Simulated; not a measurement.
# Calculations on HOs₁₂N

### Relaxation

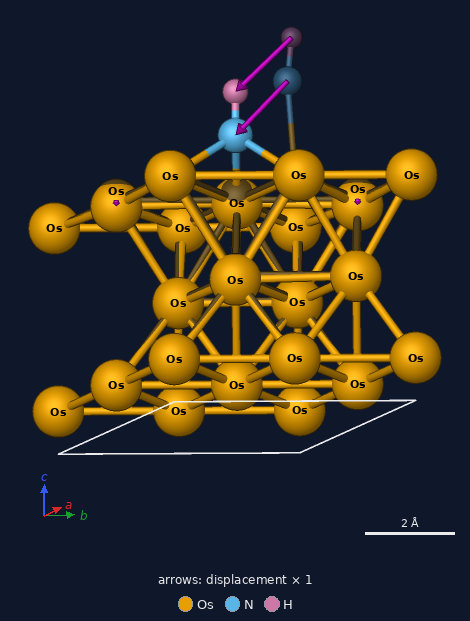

This is a constrained relaxation of a slab of composition HOs$_{12}$N. The starting structure is drawn faded, the final one solid; purple arrows show the displacements, at their true length.

Style: ball-and-stick. Shown: the cell of the calculation, outlined in the plane, without the vacuum, from a free direction.

It is NH on Os(0001), set down by a guess. The run prepares the start of a later molecular dynamics calculation, from a guessed geometry. 4 atoms are held fixed.

These are results of DFT PBE, scalar-relativistic, plane waves, PAW, not measurements. Set-up: plane-wave cutoff 420 eV; k-point mesh 2 × 2 × 1; occupations fermi dirac; smearing width 0.15 eV; no spin polarisation; atoms relaxed in a fixed cell; force threshold 0.08 eV/Å; at most 25 steps.

### What did the optimiser do to the structure, and how much energy did it gain?

The H atom moves most: 1.82 Å at 54° to the normal (−c side). By element the largest moves are H 1.82 Å, N 1.77 Å, Os 0.14 Å. The cell stays as it was. Among the contacts that change: N–Os 3.408 → 2.046 Å, N–Os 3.371 → 2.046 Å, Os–Os 2.740 → 2.921 Å, Os–Os 2.740 → 2.559 Å. New near contacts form, among them: N–Os (3.37 → 2.05 Å), N–Os (3.41 → 2.05 Å). Bond angles that change, for instance: Os–N–H 170.5° → 124.4°. The energy falls by 3.426 eV per cell of the calculation in 18 accepted moves (20 points after the start). The largest force component left free by the constraints goes from 4 to 0.014 eV/Å. The line search rejected the trial steps at points 15, 19 of the run, counted from 0.

Limits of the set-up: the k-point mesh may be coarse for a cell with partly filled bands; the periodic images lie only 5.5 Å apart, so the values are limited by the cell's size.

### Energy conservation

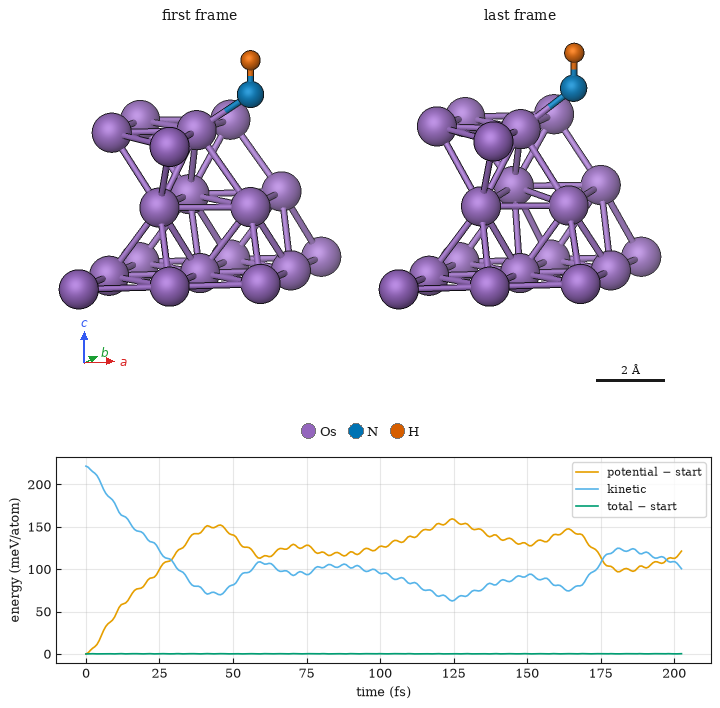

A Born-Oppenheimer molecular dynamics run of NH on Os(0001) (14 atoms in the cell), 202 fs long. A ball-and-stick model of the simulation cell, with the vacuum cut short, seen slightly off an axis. Bonds to atoms that aren't drawn are left out.

These are results of DFT PBE, scalar-relativistic, plane waves, PAW, not measurements. Run with plane-wave cutoff 420 eV; k-point mesh 2 × 2 × 1; Fermi-Dirac smearing 0.15 eV; 4 atoms held fixed; constant energy (NVE); velocities drawn for 2400 K; time step 0.75 fs.

Check the integration.

Answer. The total energy stays between 0 and 0.36 meV per atom of its start. A straight-line fit has a slope that amounts to +0.0013 meV per atom over 202 fs (under 0.1 % of the mean kinetic energy), its mean offset in the second half is 0.2 %, and the ripple about the line is 0.3 % of the kinetic energy's fluctuation. With a drift under 2 % and a ripple under 7 %, the integration is accurate. The mean temperature in the second half is 990 K (standard deviation 189 K). The first frame carries almost no forces, so kinetic energy first flows into potential energy: the temperature drops from 2400 to 865 K within 38 fs, and without a thermostat its mean stays below the start. The potential energy still changes at the end, so equilibrium isn't shown. The potential energy in the second half lies on average 130 meV per atom above the first frame.

Limits of the set-up: the k-point mesh may be coarse for a cell with partly filled bands; the periodic images lie only 5.5 Å apart, so the values are limited by the cell's size.

### Energy conservation

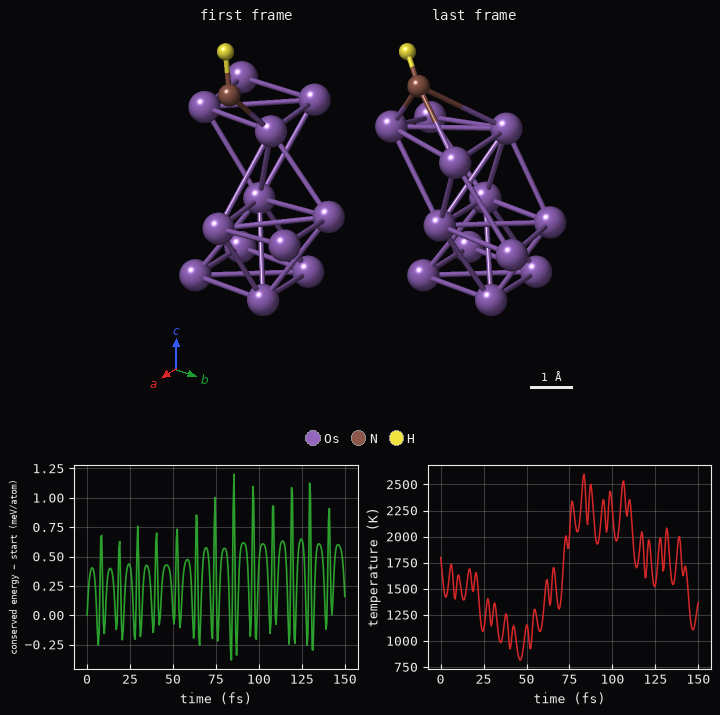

First-principles dynamics of NH on Os(0001) (14 atoms in the cell), 150 fs long. It starts from the last geometry of an earlier run, with fresh velocities. A ball-and-stick model of the simulation cell, with the vacuum cut short, seen slightly off an axis. Bonds to atoms that aren't drawn are left out.

Method: DFT PBE, scalar-relativistic, plane waves, PAW. Set-up: plane-wave cutoff 420 eV; k-point mesh 2 × 2 × 1; Fermi-Dirac smearing 0.15 eV; 4 atoms held fixed; Nosé-Hoover thermostat (NVT); set temperature 1800 K; time step 0.5 fs; thermostat time 50.0 fs.

The input:
```yaml
crystal:
  lattice:
    - [5.48, 0.0, 0.0]
    - [2.74, 4.745819, 0.0]
    - [0.0, 0.0, 16.32646]
  atoms:
    - { symbol: Os, position: [0.0, 0.0, 0.0612503] }
    - { symbol: Os, position: [0.5, 0.0, 0.0612503] }
    - { symbol: Os, position: [0.0, 0.5, 0.0612503] }
    - { symbol: Os, position: [0.5, 0.5, 0.0612503] }
    - { symbol: Os, position: [-0.19148393, 0.37680817, 0.18837032] }
    - { symbol: Os, position: [0.33209564, 0.36083751, 0.1923759] }
    - { symbol: Os, position: [-0.17968861, 0.87079248, 0.20113945] }
    - { symbol: Os, position: [0.34035505, 0.8778539, 0.20381061] }
    - { symbol: Os, position: [0.02279802, 0.02641702, 0.3259524] }
    - { symbol: Os, position: [0.49825968, 0.06631879, 0.3245436] }
    - { symbol: Os, position: [0.02240905, 0.5623165, 0.33215043] }
    - { symbol: Os, position: [0.48705765, 0.55038828, 0.32304897] }
    - { symbol: "N", position: [-0.19068396, 0.4569765, 0.39959474] }
    - { symbol: H, position: [-0.17985989, 0.43548469, 0.46547811] }
basis:
  ecutwfc: 420.0
kpoints:
  mp_grid: { grid: [2, 2, 1] }
hamiltonian:
  xc: pbe
scf:
  occupations: { method: fermi_dirac, width: 0.15 }
  lower_state_search: "off"
md:
  timestep: 0.5
  n_steps: 300
  ensemble: nvt_nose_hoover
  temperature: 1800.0
  initial_velocities: maxwell_boltzmann
  seed: 671799
  nose_hoover: { tau: 50.0, chain_length: 5 }
  constraints: [{ sites: [0, 1, 2, 3] }]
```

Launched with:
```bash
dft run input.yaml --threads 2 --pin off --max-ram 5120MiB --backend cpu --events-out ev --progress --plain --runs-dir out
```

Q: Is this trajectory numerically sound?

A: The conserved quantity stays between −0.38 and 1.2 meV per atom of its start. A straight-line fit has a slope that amounts to +0.23 meV per atom over 150 fs (0.1 % of the mean kinetic energy), its mean offset in the second half is 0.2 %, and the ripple about the line is 0.8 % of the kinetic energy's fluctuation. With a drift under 2 % and a ripple under 7 %, the integration is accurate. The mean temperature in the second half is 1954 K (standard deviation 345 K). The potential energy still changes at the end, so equilibrium isn't shown. The potential energy in the second half lies on average 92.2 meV per atom above the first frame.

Limits of the set-up: the k-point mesh may be coarse for a cell with partly filled bands; the periodic images lie only 5.5 Å apart, so the values are limited by the cell's size.

Cost: 20 min on 2 threads of Intel(R) Xeon(R) Platinum 8259CL CPU @ 2.50GHz (Skylake/Cascade Lake), with other jobs on the host, peak memory 1.1 GiB.
